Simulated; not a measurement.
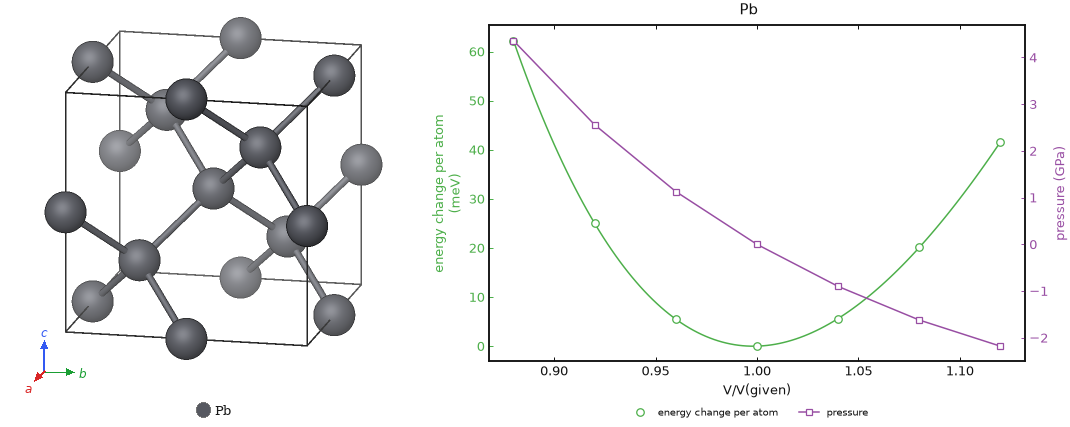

The plot gives the computed energy change per atom and pressure against V/V(given) for Pb, space group Fd-3m (No. 227). The conventional cell is drawn beside the plot.

Cell as given: a = 4.994 Å, b = 4.994 Å, c = 4.994 Å, α = 60.00°, β = 60.00°, γ = 60.00°; 2 atoms.

Calculation: plane-wave DFT, scalar-relativistic PAW made under PBE with cores redone for the functional, no dispersion; the given relaxed cell is scaled uniformly, energy at zero smearing counts from the unscaled cell, pressure at the given Fermi-Dirac smearing is positive in compression. Level: PBE, no spin polarisation.

wave cutoff 420 eV; smearing width 0.1 eV; k mesh 13×13×13.

V(given) is 44.03 Å³/atom.

### How stiff is the solid, and where is its volume at rest?

A third-order Birch–Murnaghan fit gives V0 = 43.95 Å³/atom, B0 = 25.4 GPa and B′ = 4.7.

### Read off the course of the pressure.

It falls from 4.36 GPa at V/V(given) 0.88 to −2.18 GPa at 1.12, and changes sign near 1.00.

The computed values:

```csv
V/V(given),energy change per atom (meV),pressure (GPa)
0.88,62.22,4.36
0.92,25.01,2.56
0.96,5.50,1.13
1.00,0.00,0.00
1.04,5.63,-0.90
1.08,20.10,-1.62
1.12,41.60,-2.18
```

Timing: 7 timed runs behind this (PBE equation of state; inputs of 2 atoms) took 7.1 to 12 s of wall time each (median 10 s), on one thread (processor not recorded). The program was a development build.
